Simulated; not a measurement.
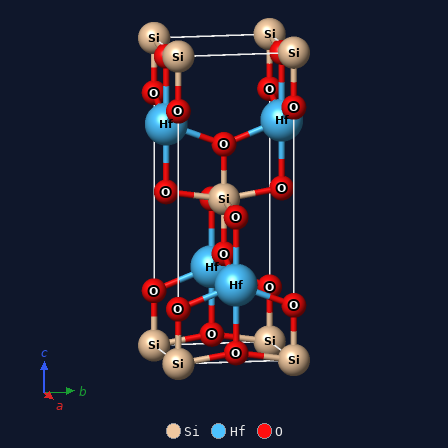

System: HfSiO₄, space group I-4m2 (No. 119) (cell built by us, not taken from a database). The picture shows the conventional cell.

Input of the run:
```
crystal:
  lattice:
    - [-1.857106039, 1.857106039, 4.900901622]
    - [1.857106039, -1.857106039, 4.900901622]
    - [1.857106039, 1.857106039, -4.900901622]
  atoms:
    - { symbol: Si, position: [0.0, 0.0, 0.0] }
    - { symbol: Hf, position: [0.75, 0.25, 0.5] }
    - { symbol: O, position: [0.9705019591, 0.4705019591, 0.5] }
    - { symbol: O, position: [0.1778470788, 0.1778470788, 0.0] }
    - { symbol: O, position: [0.5294980409, 0.0294980409, 0.5] }
    - { symbol: O, position: [0.8221529212, 0.8221529212, 0.0] }
kpoints:
  mp_grid: { grid: [8, 8, 8] }
hamiltonian:
  xc: pbesol
scf:
  occupations: { method: fixed }
phonons:
  method: dfpt
  dielectric: true
  qpoints: [[0, 0, 0]]
  rigid_motions: translations
```

Command:
```bash
dft run input.yaml --threads 4 --pin off --max-ram 6451MiB --backend cpu --events-out ev --progress --plain --runs-dir out
```

How it was computed, with an electronic-structure code: perturbation theory at the zone centre of a relaxed insulator, optical modes (intensities summed over a level), dielectric tensors and Born charges, a negative frequency is imaginary, spin-unpolarised plane waves. Level: PBEsol.

periodic directions 3; potentials PAW; wave cutoff 420 eV; k mesh 8×8×8.

Predict the infrared spectrum of the zone-centre phonons.

The strongest infrared line is at 297.2 cm⁻¹, followed by 504.3 (44 % of it), 729.4 (41 % of it) and 795.5 (31 % of it).

```csv
frequency (cm⁻¹),degeneracy,infrared ((debye/Å)²/amu)
149.4,2,9.97
219.7,2,1.41
297.2,2,52.5
352.9,1,10.6
504.3,2,23.4
530.0,1,0
589.6,1,11.1
680.3,1,0
729.4,1,21.4
795.5,2,16.3
```

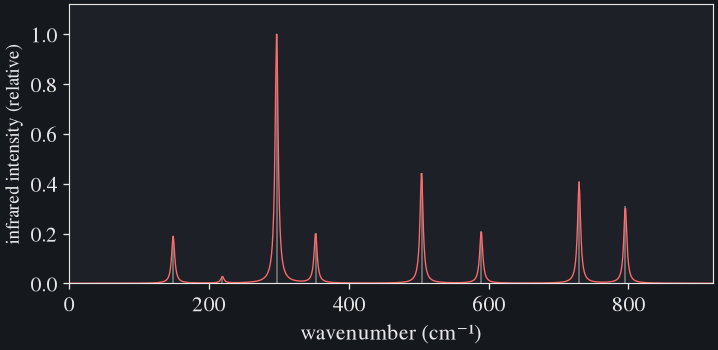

Lines are broadened by Lorentzians of 5.3 cm⁻¹ full width; the spectrum is scaled to its strongest line. These are zero-field (TO) frequencies; inactive modes don't show.

Run time: the PBEsol phonon run behind this took 6.6 min of wall time on 4 threads of Arm Neoverse V1, with a peak memory of 2.5 GiB. The host was shared, so the time is rough. The program was a development build.
